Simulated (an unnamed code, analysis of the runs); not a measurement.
# A homologous series of junctions, from (CF2)2 chain with isocyanide ends, between Ag (111) faces with adatoms, part 3 of 5

Wanted: G and thermopower along the series, and a fit against length.

unnamed code; DFT PBE, plane waves, PAW; relaxation of a junction, electrodes held but for their tips (the session's first sound run).

So far, conductance of the junction (G₀): step 3 (transmission, 57 atoms, molecule perfluoroalkane C2 …) 0.0245.

## 5. Relaxation of the scattering region, 63 atoms, molecule perfluoroalkane C4, isocyanide ends, units 4

This step: DFT PBE, plane waves, PAW; relaxation of a junction, electrodes held but for their tips (unnamed code).

System of this step: (CF2)4 chain with isocyanide ends, between Ag (111) faces with adatoms. The cell holds 63 atoms: 47 Ag, 6 C, 2 N and 8 F. Cell: a = 8.803 Å, b = 8.803 Å, c = 26.411 Å, α = 90.0°, β = 90.0°, γ = 60.0°. Electrodes: Ag (111) 3x3 face with an adatom; the apex atoms were set 12.370 Å apart; the free molecule is [C-]#[N+]C(F)(F)C(F)(F)C(F)(F)C(F)(F)[N+]#[C-]. Regions: lower lead, 28 atoms (28 Ag); bridge, 16 atoms (6 C, 2 N and 8 F); upper lead, 19 atoms (19 Ag). The structure is stacked along c, and the current runs across the ab planes.

The bridge and the electrodes' tips relax, while 45 atoms stay at the lead's spacing, so that the ends still repeat as a lead.

The input, input.yaml:

```yaml
crystal:
  lattice:
    - [8.8034794258, 0.0, 0.0]
    - [4.4017397129, 7.6240368244, 0.0]
    - [0.0, 0.0, 26.4106410174]
  atoms:
    - { symbol: Ag, position: [0.833333333, 0.833333333, 0.0] }
    - { symbol: Ag, position: [0.833333333, 0.166666667, 0.0] }
    - { symbol: Ag, position: [0.833333333, 0.5, 0.0] }
    - { symbol: Ag, position: [0.166666667, 0.833333333, 0.0] }
    - { symbol: Ag, position: [0.166666667, 0.166666667, 0.0] }
    - { symbol: Ag, position: [0.166666667, 0.5, 0.0] }
    - { symbol: Ag, position: [0.5, 0.833333333, 0.0] }
    - { symbol: Ag, position: [0.5, 0.166666667, 0.0] }
    - { symbol: Ag, position: [0.5, 0.5, 0.0] }
    - { symbol: Ag, position: [0.944444444, 0.944444444, 0.090721146] }
    - { symbol: Ag, position: [0.944444444, 0.277777778, 0.090721146] }
    - { symbol: Ag, position: [0.944444444, 0.611111111, 0.090721146] }
    - { symbol: Ag, position: [0.277777778, 0.944444444, 0.090721146] }
    - { symbol: Ag, position: [0.277777778, 0.277777778, 0.090721146] }
    - { symbol: Ag, position: [0.277777778, 0.611111111, 0.090721146] }
    - { symbol: Ag, position: [0.611111111, 0.944444444, 0.090721146] }
    - { symbol: Ag, position: [0.611111111, 0.277777778, 0.090721146] }
    - { symbol: Ag, position: [0.611111111, 0.611111111, 0.090721146] }
    - { symbol: Ag, position: [0.055555556, 0.055555556, 0.181442292] }
    - { symbol: Ag, position: [0.055555556, 0.388888889, 0.181442292] }
    - { symbol: Ag, position: [0.055555556, 0.722222222, 0.181442292] }
    - { symbol: Ag, position: [0.388888889, 0.055555556, 0.181442292] }
    - { symbol: Ag, position: [0.388888889, 0.388888889, 0.181442292] }
    - { symbol: Ag, position: [0.388888889, 0.722222222, 0.181442292] }
    - { symbol: Ag, position: [0.722222222, 0.055555556, 0.181442292] }
    - { symbol: Ag, position: [0.722222222, 0.388888889, 0.181442292] }
    - { symbol: Ag, position: [0.722222222, 0.722222222, 0.181442292] }
    - { symbol: Ag, position: [0.5, 0.5, 0.265812957] }
    - { symbol: C, position: [0.445523525, 0.499999958, 0.34406494] }
    - { symbol: "N", position: [0.415396077, 0.499999935, 0.387341099] }
    - { symbol: C, position: [0.377550701, 0.49999994, 0.440159963] }
    - { symbol: F, position: [0.218723259, 0.642648391, 0.450583657] }
    - { symbol: F, position: [0.361371796, 0.357351439, 0.450583664] }
    - { symbol: C, position: [0.520431298, 0.500000006, 0.472272274] }
    - { symbol: F, position: [0.53598044, 0.642603699, 0.460914467] }
    - { symbol: F, position: [0.67858425, 0.357396602, 0.460914435] }
    - { symbol: C, position: [0.479565656, 0.499999958, 0.527727599] }
    - { symbol: F, position: [0.464016303, 0.357396433, 0.539085437] }
    - { symbol: F, position: [0.32141282, 0.642603514, 0.53908544] }
    - { symbol: C, position: [0.622446522, 0.499999919, 0.55983983] }
    - { symbol: F, position: [0.638625574, 0.642648305, 0.549416041] }
    - { symbol: F, position: [0.78127385, 0.357351379, 0.549416088] }
    - { symbol: "N", position: [0.584601618, 0.499999978, 0.612658717] }
    - { symbol: C, position: [0.554474989, 0.499999986, 0.655934943] }
    - { symbol: Ag, position: [0.5, 0.5, 0.734187043] }
    - { symbol: Ag, position: [0.277777778, 0.277777778, 0.818557708] }
    - { symbol: Ag, position: [0.277777778, 0.611111111, 0.818557708] }
    - { symbol: Ag, position: [0.277777778, 0.944444444, 0.818557708] }
    - { symbol: Ag, position: [0.611111111, 0.277777778, 0.818557708] }
    - { symbol: Ag, position: [0.611111111, 0.611111111, 0.818557708] }
    - { symbol: Ag, position: [0.611111111, 0.944444444, 0.818557708] }
    - { symbol: Ag, position: [0.944444444, 0.277777778, 0.818557708] }
    - { symbol: Ag, position: [0.944444444, 0.611111111, 0.818557708] }
    - { symbol: Ag, position: [0.944444444, 0.944444444, 0.818557708] }
    - { symbol: Ag, position: [0.388888889, 0.388888889, 0.909278854] }
    - { symbol: Ag, position: [0.388888889, 0.722222222, 0.909278854] }
    - { symbol: Ag, position: [0.388888889, 0.055555556, 0.909278854] }
    - { symbol: Ag, position: [0.722222222, 0.388888889, 0.909278854] }
    - { symbol: Ag, position: [0.722222222, 0.722222222, 0.909278854] }
    - { symbol: Ag, position: [0.722222222, 0.055555556, 0.909278854] }
    - { symbol: Ag, position: [0.055555556, 0.388888889, 0.909278854] }
    - { symbol: Ag, position: [0.055555556, 0.722222222, 0.909278854] }
    - { symbol: Ag, position: [0.055555556, 0.055555556, 0.909278854] }
kpoints:
  mp_grid: { grid: [2, 2, 1] }
scf:
  occupations: { method: fermi_dirac, width: 0.1 }
hamiltonian:
  xc: pbe
relax:
  constraints:
    - { sites: [0, 1, 2, 3, 4, 5, 6, 7, 8, 9, 10, 11, 12, 13, 14, 15, 16, 17, 18, 19, 20, 21, 22, 23, 24, 25, 26, 45, 46, 47, 48, 49, 50, 51, 52, 53, 54, 55, 56, 57, 58, 59, 60, 61, 62] }
  f_tol: 0.05
  max_steps: 35
```

Run with:

```
$ dft run input.yaml --threads 16 --pin off --max-ram 61440MiB --backend cuda --events-out ev --progress --plain --runs-dir out --max-vram 78GiB
```

Numbers of over 12 decimals in the logs are rounded to 6 here.

The program printed:

```text
[...]
SCF 1 converged in 11 iterations: F = -365478.277204 eV  dr2 = 2.84e-5
[...]
SCF 2 converged in 7 iterations: F = -365478.621569 eV  dr2 = 1.80e-5
[...]
SCF 3 converged in 6 iterations: F = -365478.687683 eV  dr2 = 7.94e-6
[...]
SCF 4 converged in 5 iterations: F = -365478.697063 eV  dr2 = 9.02e-6
[...]
SCF 5 converged in 9 iterations: F = -365478.713748 eV  dr2 = 5.65e-8
[...]
- { symbol: F, position: [0.329030, 0.644796, 0.541096] }
    - { symbol: C, position: [0.629207, 0.500007, 0.564443] }
    - { symbol: F, position: [0.642038, 0.644399, 0.554710] }
    - { symbol: F, position: [0.786482, 0.355709, 0.554678] }
    - { symbol: N, position: [0.585940, 0.499920, 0.615507] }
    - { symbol: C, position: [0.527957, 0.499965, 0.656042] }
[...]
- { symbol: Ag, position: [0.722222, 0.055556, 0.909279] }
    - { symbol: Ag, position: [0.055556, 0.388889, 0.909279] }
    - { symbol: Ag, position: [0.055556, 0.722222, 0.909279] }
    - { symbol: Ag, position: [0.055556, 0.055556, 0.909279] }
[key lines of the parts left out:]
SCF converged after 4 iterations
```

The job ended after 15 s (1 × NVIDIA GB200 with 16 threads of Arm Neoverse V2, shared host; peak memory 1.7 GiB).

Relaxation path:

| step | energy less that of the first step (eV) | largest force component (eV/Å) |
| --- | --- | --- |
| 1 | 0.0000 | 2.0081 |
| 2 | -0.3444 | 0.9331 |
| 3 | -0.4105 | 0.3071 |
| 4 | -0.4199 | 0.1446 |
| 5 | -0.4365 | 0.1641 |
| 6 | -0.4413 | 0.0852 |
| 7 | -0.4461 | 0.1053 |
| 8 | -0.4465 | 0.1508 |
| 9 | -0.4469 | 0.0183 |
| 10 | -0.4469 | 0.0185 |

The atoms that moved most (Å):

| atom | dx | dy | dz | length |
| --- | --- | --- | --- | --- |
| C29 | 0.234 | 0.000 | -0.003 | 0.234 |
| C44 | -0.234 | 0.000 | 0.003 | 0.234 |
| F41 | 0.038 | 0.013 | 0.140 | 0.145 |
| F33 | -0.038 | -0.013 | -0.140 | 0.145 |
| F42 | 0.039 | -0.013 | 0.139 | 0.145 |
| F32 | -0.039 | 0.013 | -0.139 | 0.145 |
| C40 | 0.060 | 0.000 | 0.122 | 0.135 |
| C31 | -0.060 | 0.000 | -0.122 | 0.135 |

The largest force component on a free atom ends at 0.019 eV/Å, under the limit of 0.05. The apex atoms end 12.37 Å apart, and their nearest bridge atoms lie at 2.08 Å (Ag–C) and 2.08 Å (Ag–C).

## 6. Transmission, 63 atoms, molecule perfluoroalkane C4, isocyanide ends, units 4

This step: DFT PBE, plane waves, PAW; transmission of a junction between electrodes (unnamed code).

The transmission is computed for this geometry in the same way.

input.yaml, as its differences from that of step 5:

```diff
@@ -33,20 +33,20 @@
     - { symbol: Ag, position: [0.722222222, 0.722222222, 0.181442292] }
-    - { symbol: Ag, position: [0.5, 0.5, 0.265812957] }
-    - { symbol: C, position: [0.445523525, 0.499999958, 0.34406494] }
-    - { symbol: "N", position: [0.415396077, 0.499999935, 0.387341099] }
-    - { symbol: C, position: [0.377550701, 0.49999994, 0.440159963] }
-    - { symbol: F, position: [0.218723259, 0.642648391, 0.450583657] }
-    - { symbol: F, position: [0.361371796, 0.357351439, 0.450583664] }
-    - { symbol: C, position: [0.520431298, 0.500000006, 0.472272274] }
-    - { symbol: F, position: [0.53598044, 0.642603699, 0.460914467] }
-    - { symbol: F, position: [0.67858425, 0.357396602, 0.460914435] }
-    - { symbol: C, position: [0.479565656, 0.499999958, 0.527727599] }
-    - { symbol: F, position: [0.464016303, 0.357396433, 0.539085437] }
-    - { symbol: F, position: [0.32141282, 0.642603514, 0.53908544] }
-    - { symbol: C, position: [0.622446522, 0.499999919, 0.55983983] }
-    - { symbol: F, position: [0.638625574, 0.642648305, 0.549416041] }
-    - { symbol: F, position: [0.78127385, 0.357351379, 0.549416088] }
-    - { symbol: "N", position: [0.584601618, 0.499999978, 0.612658717] }
-    - { symbol: C, position: [0.554474989, 0.499999986, 0.655934943] }
-    - { symbol: Ag, position: [0.5, 0.5, 0.734187043] }
+    - { symbol: Ag, position: [0.5007634977, 0.5000279629, 0.2657876892] }
+    - { symbol: C, position: [0.4720425476, 0.5000353757, 0.3439580037] }
+    - { symbol: "N", position: [0.4140601815, 0.5000803528, 0.3844930563] }
+    - { symbol: C, position: [0.3707932679, 0.4999927826, 0.4355569866] }
+    - { symbol: F, position: [0.213518343, 0.6442909396, 0.4453218902] }
+    - { symbol: F, position: [0.357961704, 0.3556009601, 0.4452900138] }
+    - { symbol: C, position: [0.5166201578, 0.5000214687, 0.4707107915] }
+    - { symbol: F, position: [0.5260628931, 0.6448988837, 0.4589188193] }
+    - { symbol: F, position: [0.6709702912, 0.3552039514, 0.4589037484] }
+    - { symbol: C, position: [0.4833798422, 0.4999785313, 0.5292892085] }
+    - { symbol: F, position: [0.4739371069, 0.3551011163, 0.5410811807] }
+    - { symbol: F, position: [0.3290297088, 0.6447960486, 0.5410962516] }
+    - { symbol: C, position: [0.6292067321, 0.5000072174, 0.5644430134] }
+    - { symbol: F, position: [0.642038296, 0.6443990399, 0.5547099862] }
+    - { symbol: F, position: [0.786481657, 0.3557090604, 0.5546781098] }
+    - { symbol: "N", position: [0.5859398185, 0.4999196472, 0.6155069437] }
+    - { symbol: C, position: [0.5279574524, 0.4999646243, 0.6560419963] }
+    - { symbol: Ag, position: [0.4992365023, 0.4999720371, 0.7342123108] }
     - { symbol: Ag, position: [0.277777778, 0.277777778, 0.818557708] }
@@ -70,3 +70,3 @@
 kpoints:
-  mp_grid: { grid: [2, 2, 1] }
+  mp_grid: { grid: [4, 4, 1] }
 scf:
@@ -75,6 +75,7 @@
   xc: pbe
-relax:
-  constraints:
-    - { sites: [0, 1, 2, 3, 4, 5, 6, 7, 8, 9, 10, 11, 12, 13, 14, 15, 16, 17, 18, 19, 20, 21, 22, 23, 24, 25, 26, 45, 46, 47, 48, 49, 50, 51, 52, 53, 54, 55, 56, 57, 58, 59, 60, 61, 62] }
-  f_tol: 0.05
-  max_steps: 35
+output:
+  transmission: { leads: [[54, 8]], e_range: [-0.7, 0.7], de: 0.035, kmesh: [4, 4] }
+  dos: { projected: true, e_range: [-5, 4] }
+  write_potential: true
+  write_density: true
+  volumetric_format: npy
```

The program printed:

```text
[...]
Crystal: 63 atoms, lattice volume = 1772.631 Å³
Basis set: ecut = 420 eV, 34571 PW (Γ)
Bands: 590, of which v1, the nominal top of the filled ones, is band 492 counted from 1 (491 counted from 0)
Symmetry: 2 space group operations
[...]
k-points: 10 of 16
[...]
transmission: 297 of 330 steps passed
[...]
SCF converged after 13 iterations
[...]
--- Transmission ---
  basis      : 583 plane waves across, 33 finite elements along
  points     : 10, standing for a mesh of 4 x 4
  on the GPU : 10 of these points
[...]
filled         : 34.7 meV under the level at which it is neutral
    channels       : 7.437500e0 a spin
[...]
junction   : crystal 0 to crystal 0, 0.50 to 24.51 Å
    transmission   : 1.333268e-2 a spin
[...]
resistance     : 5.5320e-1 Ω µm² beyond half of each lead's own
```

The job ended after 2.7 min (1 × NVIDIA GB200 with 16 threads; peak memory 16 GiB).

Transmission, one spin against energy, zero at the Fermi level:

| energy (eV) | transmission, one spin |
| --- | --- |
| -0.700 | 2.2e-4 |
| -0.595 | 3.5e-4 |
| -0.490 | 5.9e-4 |
| -0.385 | 0.00109 |
| -0.280 | 0.00210 |
| -0.175 | 0.00419 |
| -0.070 | 0.00826 |
| 0.000 | 0.0133 |
| 0.070 | 0.0262 |
| 0.175 | 0.0759 |
| 0.280 | 0.273 |
| 0.385 | 0.697 |
| 0.455 | 0.983 |
| 0.490 | 0.881 |
| 0.595 | 0.603 |
| 0.700 | 0.617 |

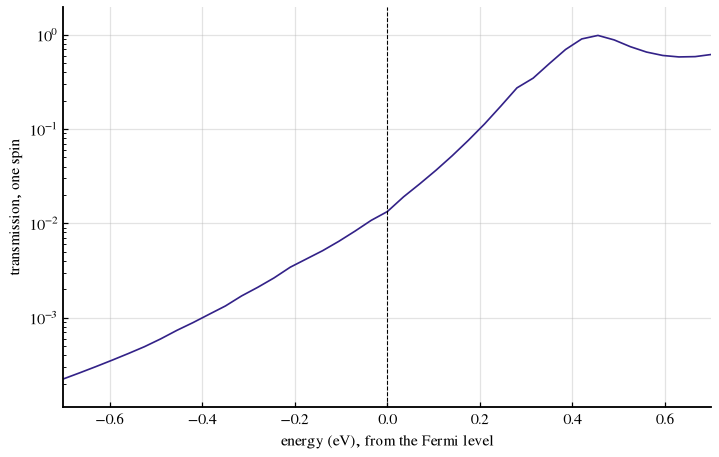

Transmission, one spin, plotted against energy.

The conductance is 0.0156 G₀. The conductance is 0.64 times that of the last run that gave one. The lead's Hamiltonian steps by 66.1 meV, which the program calls too much for a lead. The largest term of the program's error estimate is 115 %, from the steps of its leads' Hamiltonians or their offsets.

## 7. Landauer integrals, 63 atoms

This step: Landauer integrals over the computed T(E), interpolated linearly between its energies (analysis of the runs above).

The thermopower is -67.5 μV/K. The Lorenz ratio is 1.19, where the Wiedemann-Franz law gives 1. These values rest on a semilocal level alignment and on the mesh across the current. Moving the level by up to 0.1 eV either way gives -80 to -53 μV/K.

(Part 3 of 5 ends here.)

[Logs are printed without paths, hosts, clocks, repeated set-up lines and the standing remarks that a program may print on its own settings, such as how far it seeks lower states.]

[Hosts, paths, dates, database ids (printed as entryN), source tags and the programs' standing remarks are cut or masked in the printed files.]
